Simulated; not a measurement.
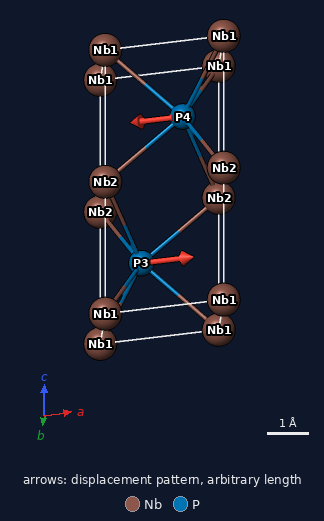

One vibrational mode of solid NbP (a generated structure) at the zone centre. Displacements are drawn as red arrows; their common scale and sign are arbitrary. Style: ball-and-stick. Shown: the cell of the calculation, from a free direction.

Computed with DFT PBE, scalar-relativistic, plane waves, PAW.

Input
```yaml
crystal:
  lattice:
    - [3.320291789, -2.9e-08, 0.0]
    - [-1.6601458694, 2.8754570517, 0.0]
    - [0.0, 0.0, 6.7106096299]
  atoms:
    - { symbol: Nb, position: [0.0, 0.0, 0.0] }
    - { symbol: Nb, position: [0.0, 0.0, 0.5] }
    - { symbol: P, position: [0.3333333333, 0.6666666667, 0.25] }
    - { symbol: P, position: [0.6666666667, 0.3333333333, 0.75] }
basis:
  ecutwfc: 420
kpoints:
  mp_grid: { grid: [18, 18, 8] }
hamiltonian:
  xc: pbe
scf:
  occupations: { method: fermi_dirac, width: 0.15 }
output:
  eigenvalues: true
phonons:
  method: dfpt
  eigenvectors: true
```

Command:
```bash
dft run input.yaml --threads 1 --pin off --max-ram 3072MiB --backend cpu --events-out ev --progress --plain --runs-dir out
```

The frequencies depend somewhat on the k-mesh and the smearing.

**What mode is this, and where does it lie in the spectrum?**

This is the E₂g mode (doubly degenerate; one member of the set is drawn) at 300 cm⁻¹, optical level 4 of 6, counted from below, Raman-active by symmetry. The Nb atoms stay at rest; atoms of one kind move against one another, with no net shift of their sublattice.

Cost: the PBE phonon run behind this needed 13 min of wall time on one thread of Arm Neoverse V1, with a peak memory of 2.5 GiB. The host was shared, so the time is rough. The program was a development build.
